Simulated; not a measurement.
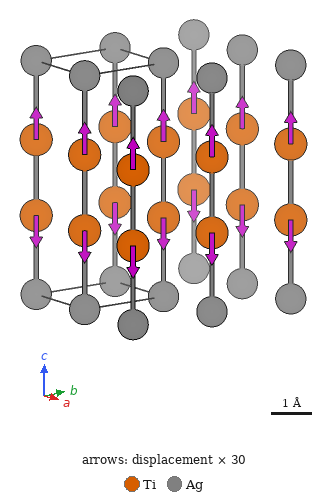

A relaxation of solid Ti₂Ag (a generated structure, set up in P6/mmm) (coarse preliminary run). The starting structure is drawn; purple arrows show the displacements (the part carried along by the change of the cell is left out), 30 times their true length.

The picture is a ball-and-stick view of the cell of the calculation, repeated 2 × 2 × 1 with one cell outlined, seen slightly off an axis.

Level of theory: DFT PBE, scalar-relativistic, plane waves, PAW. Settings: plane-wave cutoff 420 eV; k-point mesh 6 × 6 × 4; occupations gaussian; smearing width 0.1 eV; no spin polarisation; cell and atoms relaxed; force threshold 0.04 eV/Å; at most 70 steps.

Describe the change and its energy.

Answer. The largest moves relative to the cell, 0.028 Å, are those of Ti atoms. Ag stays in place. The drawn cell changes as follows: a = b 3.221 → 2.784 Å (−13.6 %), c 5.906 → 8.220 Å (+39.2 %); the volume changes by +4.0 %. Near-neighbour distances that change, for instance: Ti–Ti 1.918 → 2.725 Å, Ag–Ti 1.994 → 2.747 Å, Ag–Ag 3.221 → 2.784 Å, Ti–Ti 3.221 → 2.784 Å. The space group stays P6/mmm (No. 191). The energy falls by 6.507 eV per cell of the calculation in 11 accepted moves (13 points after the start). The largest force component goes from 6.9 to 0.004 eV/Å. The pressure goes from 40.96 to −0.03 GPa. The SCF was repeated twice at an unchanged geometry on a basis and grid sized afresh for the cell, which shifted the energy by 0.249 eV per cell of the calculation at most. Cost: 22 s on 1 thread of Arm Neoverse V2 (shared host), peak memory 0.34 GiB.
